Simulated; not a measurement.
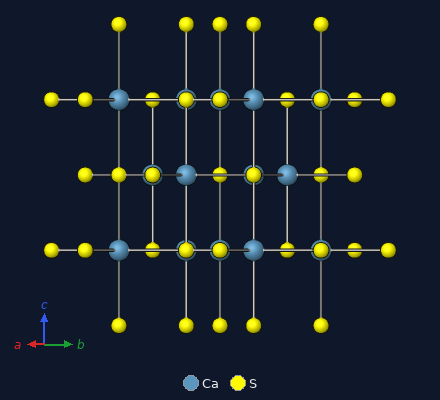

The structure, seen along [210]; the drawing may span several cells.

Given this structure, the geometry relaxed (final pressure about -5.5 GPa) with the program, DFT, PAW plane waves, r2scan; the starting structure was generated, so it need not be a known form of this composition, written in its standard cell:

```
CELL_PARAMETERS angstrom
5.91372 0.00000 0.00000
0.00000 5.91372 0.00000
0.00000 0.00000 5.91372
ATOMIC_POSITIONS crystal
Ca 0.00000 0.00000 0.00000
S 0.50000 0.00000 0.00000
Ca 0.00000 0.50000 0.50000
S 0.50000 0.50000 0.50000
Ca 0.50000 0.00000 0.50000
S 0.00000 0.00000 0.50000
Ca 0.50000 0.50000 0.00000
S 0.00000 0.50000 0.00000
```

Q: Predict the [210] zone-axis pattern (100 kV, kinematic, B = 0.5 Å²).

A: The spots form a rectangular net whose two shortest vectors correspond to d = 2.96 Å and 1.32 Å, 90.0° apart. They are 0 0 2 and 2 -4 0. The pattern has symmetry 2mm. The lattice centring (F) removes all reflections that break h + k = 2n, h + l = 2n.

Strongest reflections with d > 0.80 Å, one of each family (|F|² from tabulated Gaussian fits of the electron scattering factors, times a small damping for the curvature of the Ewald sphere):

```json
{"hkl": "0 0 2", "d (Å)": "2.957", "I (strongest = 100)": "100"}
{"hkl": "0 0 4", "d (Å)": "1.478", "I (strongest = 100)": "20"}
{"hkl": "2 -4 0", "d (Å)": "1.322", "I (strongest = 100)": "15"}
{"hkl": "2 -4 2", "d (Å)": "1.207", "I (strongest = 100)": "11"}
{"hkl": "2 -4 4", "d (Å)": "0.986", "I (strongest = 100)": "5"}
{"hkl": "0 0 6", "d (Å)": "0.986", "I (strongest = 100)": "5"}
```

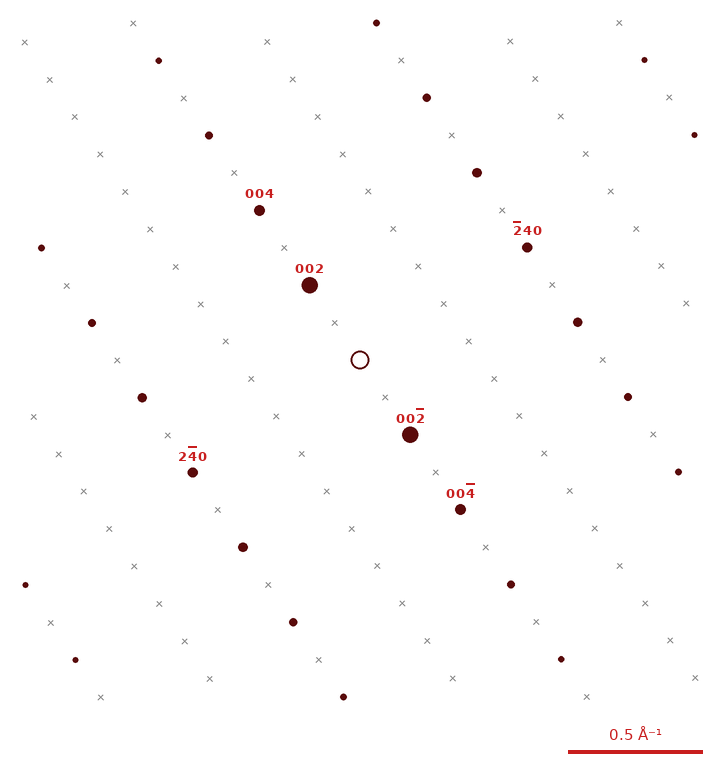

Calculated pattern, seen from the source side with [210] pointing towards the source; crosses mark the places of extinct reflections.

Time and hardware: the run behind this (2 atoms in its input) needed 12 s of wall time on 2 threads of Arm Neoverse N1, with a peak memory of 0.48 GiB. Command: `dft run input.yaml --threads 2 --pin off --max-ram 2560MiB --backend cpu --events-out ev --progress --plain --runs-dir out`. The host was shared, and the program was a development build.
